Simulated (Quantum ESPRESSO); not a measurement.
## A series of single points on MgSe

System: MgSe (Pm-3m, 2 atoms in the cell).
Method: Kohn-Sham DFT of a periodic cell, PBE, SSSP 1.3 efficiency PBE, no spin polarisation (Quantum ESPRESSO 7.5).

The 7 runs differ only in the geometry, by an even scaling of the cell at fixed fractional positions. The structure was built on a prototype by a generator; it need not be a known phase.

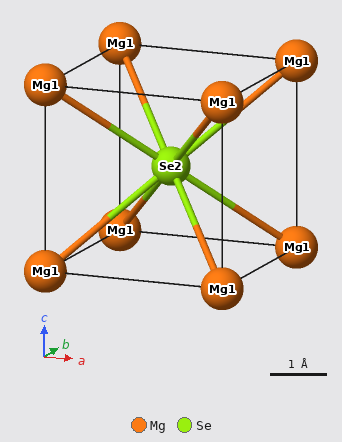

Figure 1. The structure of run 4 (ball-and-stick view of the cell of the calculation, seen slightly off an axis; atoms are numbered from 1 in the order of the input).

### The input of run 4
```
&CONTROL
  calculation = 'scf'
  prefix = 'pwscf'
  outdir = './tmp'
  pseudo_dir = './pseudo'
  tprnfor = .true.
  tstress = .true.
  disk_io = 'low'
/
&SYSTEM
  ibrav = 0
  nat = 2
  ntyp = 2
  ecutwfc = 55
  ecutrho = 440
  nbnd = 9
  occupations = 'smearing'
  smearing = 'fd'
  degauss = 0.00367493
/
&ELECTRONS
  conv_thr = 4d-10
  electron_maxstep = 120
  mixing_beta = 0.5
/
ATOMIC_SPECIES
Mg    24.3050 Mg.pbe-n-kjpaw_psl.0.3.0.UPF
Se    78.9710 Se_pbe_v1.uspp.F.UPF
CELL_PARAMETERS angstrom
   3.4479800000    0.0000000000    0.0000000000
   0.0000000000    3.4479800000    0.0000000000
   0.0000000000    0.0000000000    3.4479800000
ATOMIC_POSITIONS crystal
Mg     0.0000000000    0.0000000000    0.0000000000
Se     0.5000000000    0.5000000000    0.5000000000
K_POINTS automatic
8 8 8 0 0 0
```

### File pp_density.in of run 4
```
&INPUTPP
  prefix = 'pwscf'
  outdir = './tmp'
  filplot = 'density.dat'
  plot_num = 0
/
&PLOT
  nfile = 1
  filepp(1) = 'density.dat'
  iflag = 3
  output_format = 6
  fileout = 'density.cube'
/
```

### File pp_potential.in of run 4
```
&INPUTPP
  prefix = 'pwscf'
  outdir = './tmp'
  filplot = 'potential.dat'
  plot_num = 11
/
&PLOT
  nfile = 1
  filepp(1) = 'potential.dat'
  iflag = 3
  output_format = 6
  fileout = 'potential.cube'
/
```

Command:
```bash
OMP_NUM_THREADS=1 pw.x -in pw.in > pw.out
OMP_NUM_THREADS=1 pp.x -in pp_density.in > pp_density.out
OMP_NUM_THREADS=1 pp.x -in pp_potential.in > pp_potential.out
```

Lattice vectors (Å) and fractional positions of run 4:
```
   3.447980    0.000000    0.000000
   0.000000    3.447980    0.000000
   0.000000    0.000000    3.447980
Mg  0.000000  0.000000  0.000000
Se  0.500000  0.500000  0.500000
```

Run 5 has the same physical settings and fractional positions; its lattice vectors (Å) are:
```
   3.470815    0.000000    0.000000
   0.000000    3.470815    0.000000
   0.000000    0.000000    3.470815
```

### Results, with one run withheld

```tsv
run	volume per atom (Å³)	free energy per atom, from the lowest run given (meV)	pressure (GPa)
1	19.266	12.69	3.71
2	19.676	5.07	2.25
3	20.086	0.97	0.96
4	20.496	0.00	−0.21
5	20.906	?	?
6	21.316	6.47	−2.27
7	21.726	13.40	−3.15
```

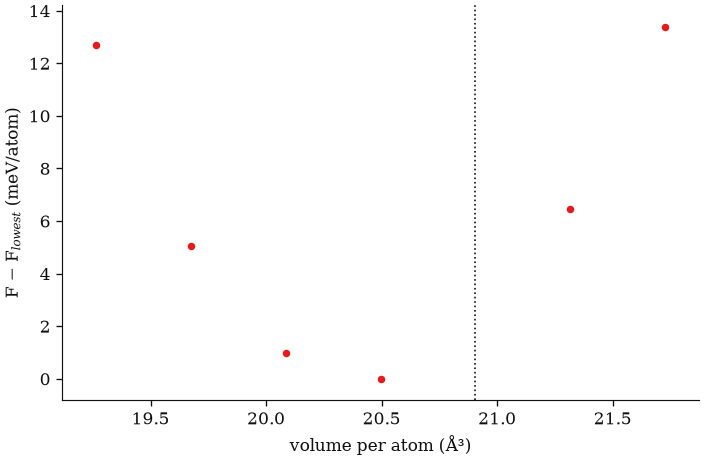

Figure 2. Free energy per atom of the runs given; the dotted line marks run 5.

Fit the runs given and predict run 5.

A cubic polynomial in V^(−2/3) (the Birch–Murnaghan form), fitted to the 6 runs given, misses them by at most 0.01 meV per atom. With x = V^(−2/3) − 0.13395 Å⁻², it reads F = −0.040408 + 92.363 x + 4.5593e+05 x² − 4.5743e+05 x³ (meV per atom). At run 5 it gives 1.93 meV per atom, and the run itself gives 1.92. The slope of the fit gives a pressure −dF/dV of −1.28 GPa there, and the run prints −1.29 GPa. The fit has its minimum at 20.421 Å³ per atom, where V d²F/dV² gives 57 GPa: the bulk modulus at this level, since symmetry fixes the shape and the positions.

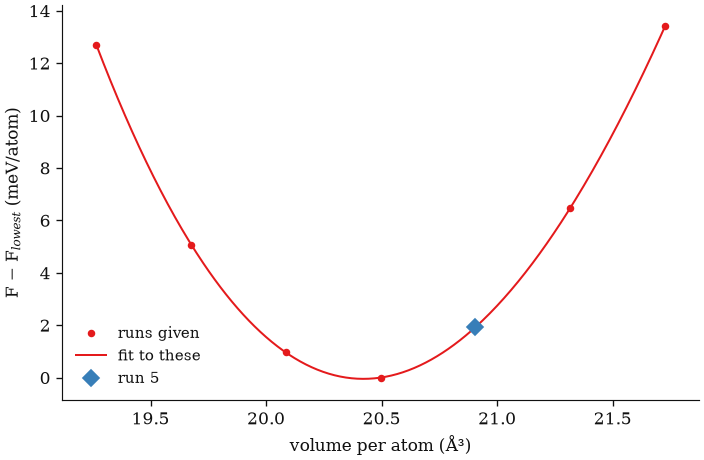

Figure 3. The fit and the withheld run.

### Some lines of the output (run 5)
```
[...]
     unit-cell volume          =     282.1571 (a.u.)^3
     number of k points=    35  Fermi-Dirac smearing, width (Ry)=  0.0037
     total energy              =     -77.29438061 Ry
     total energy              =     -77.31719345 Ry
     total energy              =     -77.31817576 Ry
     total energy              =     -77.31839291 Ry
     total energy              =     -77.31848288 Ry
     total energy              =     -77.31848440 Ry
     total energy              =     -77.31848471 Ry
     the Fermi energy is     6.1725 ev
!    total energy              =     -77.31848471 Ry
     The total energy is F=E-TS. E is the sum of the following terms:
     Computing stress (Cartesian axis) and pressure
          total   stress  (Ry/bohr**3)                   (kbar)     P=      -12.89
```

Run times: 7 timed runs behind this (PBE single point; inputs of 2 atoms) took 10 to 13 s of wall time each (median 12 s), on one thread of Arm Neoverse V1. The hosts were shared with other jobs, which can slow a run.
